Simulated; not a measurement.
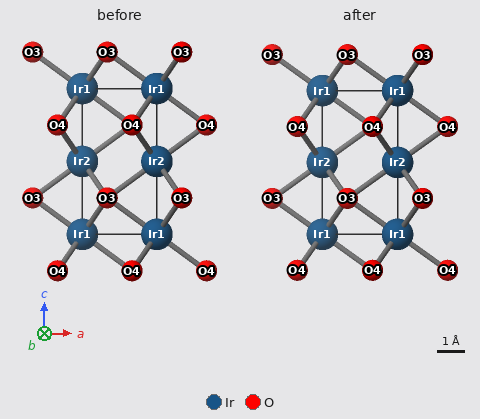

The structure of solid IrO (built on the nickel arsenide type) before (left) and after (right) a relaxation, at one scale.

The picture is a ball-and-stick view of the cell of the calculation, seen along the b axis.

Method: DFT PBE, scalar-relativistic, plane waves, PAW.

The input:
```yaml
crystal:
  lattice:
    - [3.1947035168, 0.0, 0.0]
    - [-1.5973517584, 2.7666944031, 0.0]
    - [0.0, 0.0, 5.4137024561]
  atoms:
    - { symbol: Ir, position: [0.0, 0.0, 0.0] }
    - { symbol: Ir, position: [0.0, 0.0, 0.5] }
    - { symbol: O, position: [0.3333333333, 0.6666666667, 0.25] }
    - { symbol: O, position: [0.6666666667, 0.3333333333, 0.75] }
basis:
  ecutwfc: 420
kpoints:
  mp_grid: { grid: [18, 18, 8] }
hamiltonian:
  xc: pbe
scf:
  occupations: { method: gaussian, width: 0.1 }
output:
  forces: true
  stress: true
  eigenvalues: true
  write_density: true
  write_potential: true
  elf: true
  volumetric_format: npy
relax:
  adjacent_minimum: "off"
  f_tol: 0.01
  max_steps: 80
  cell: { stress_tol: 0.05 }
```

Launched with:
```bash
dft run input.yaml --threads 1 --pin off --max-ram 2560MiB --backend cpu --events-out ev --progress --plain --runs-dir out
```

Question: Summarise the run.

Answer: No atom moves by more than 0.005 Å relative to the cell. Cell: a = b 3.195 → 3.223 Å (+0.9 %), c 5.414 → 5.339 Å (−1.4 %). Volume +0.4 %. Near-neighbour distances that change, for instance: Ir1–Ir2 2.707 → 2.669 Å. The space group stays P6_3/mmc (No. 194). Over 3 accepted moves (5 points after the start) the energy falls by 1.4 meV per atom. All forces vanish by symmetry, so only the cell relaxes. The pressure goes from −0.47 to 0.01 GPa. The SCF was repeated twice at an unchanged geometry on a basis and grid sized afresh for the cell, which shifted the energy by 0.2 meV per atom at most.

Run time: a run of the PBE cell relaxation behind this (4 atoms in its input) needed 35 s of wall time on one thread of Intel Xeon 6975P-C (Granite Rapids), with a peak memory of 0.54 GiB. The host was shared, and the program was a development build.
